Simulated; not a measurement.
System: Ir, space group Fd-3m (No. 227).

Structure:
```yaml
crystal:
  lattice:
    - [0.00000, 2.76357, 2.76357]
    - [2.76357, 0.00000, 2.76357]
    - [2.76357, 2.76357, 0.00000]
  atoms:
    - { symbol: Ir, position: [0.12500, 0.12500, 0.12500] }
    - { symbol: Ir, position: [0.87500, 0.87500, 0.87500] }
```

One of the inputs:
```
crystal:
  lattice:
    - [0.0, 2.7262180286, 2.7262180286]
    - [2.7262180286, 0.0, 2.7262180286]
    - [2.7262180286, 2.7262180286, 0.0]
  atoms:
    - { symbol: Ir, position: [0.125, 0.125, 0.125] }
    - { symbol: Ir, position: [0.875, 0.875, 0.875] }
hamiltonian:
  xc: r2scan
  pseudopotentials:
    kind: paw
    paw:
      Ir: "pseudopotentials/Ir.paw"
basis:
  ecutwfc: 500
  fft_grid_basis: typed
kpoints:
  mp_grid: { grid: [11, 11, 11], shift: [0, 0, 0] }
magnetization:
  spin_polarized: false
scf:
  occupations: { method: fermi_dirac, width: 0.1 }
  lower_state_search: "off"
output:
  stress: true
```

Launched with:
```bash
dft run input.yaml --threads 1 --pin off --max-ram 3584MiB --backend cpu --events-out ev --progress --plain --runs-dir out
```

How it was computed, with an electronic-structure code: plane-wave DFT, scalar-relativistic PAW made under PBE with cores redone for the functional, no dispersion; the given relaxed cell is scaled uniformly, energy at zero smearing counts from the unscaled cell, pressure at the given Fermi-Dirac smearing is positive in compression. Level: r2SCAN, no spin polarisation.

wave cutoff 500 eV; smearing width 0.1 eV; k mesh 11×11×11.

V(given) is 21.11 Å³/atom.

Describe the result: the energy change per atom and pressure against V/V(given). The V/V(given) takes the values 0.88, 0.92, 0.96, 1.00, 1.04, 1.08, 1.12.

A third-order Birch–Murnaghan fit gives V0 = 21.07 Å³/atom, B0 = 203 GPa and B′ = 5.0. The energy change per atom is 241 meV at V/V(given) 0.88 and 159 meV at 1.12; the lowest computed point is at V/V(given) 1.00 (0 meV), in a single well. The pressure falls from 35.14 GPa at V/V(given) 0.88 to −17.27 GPa at 1.12, and changes sign near 1.00.

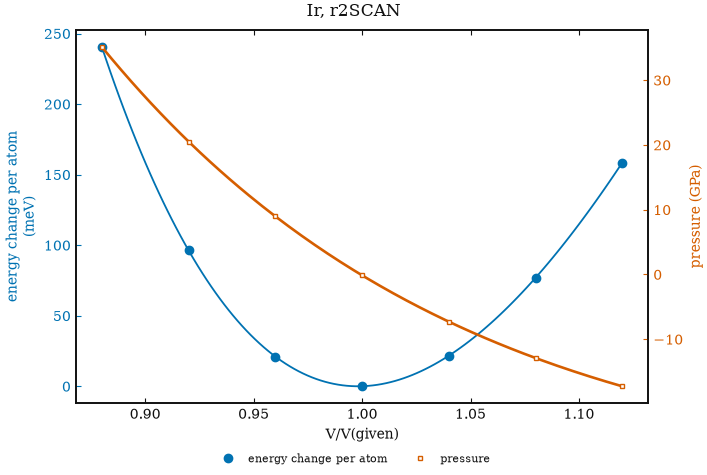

Timing: 7 timed runs behind this (r2SCAN equation of state; inputs of 2 atoms) took 5.9 to 14 s of wall time each (median 8.8 s), on one thread of Intel Xeon Platinum 8259CL (Skylake/Cascade Lake). The hosts were shared, and the program was a development build.
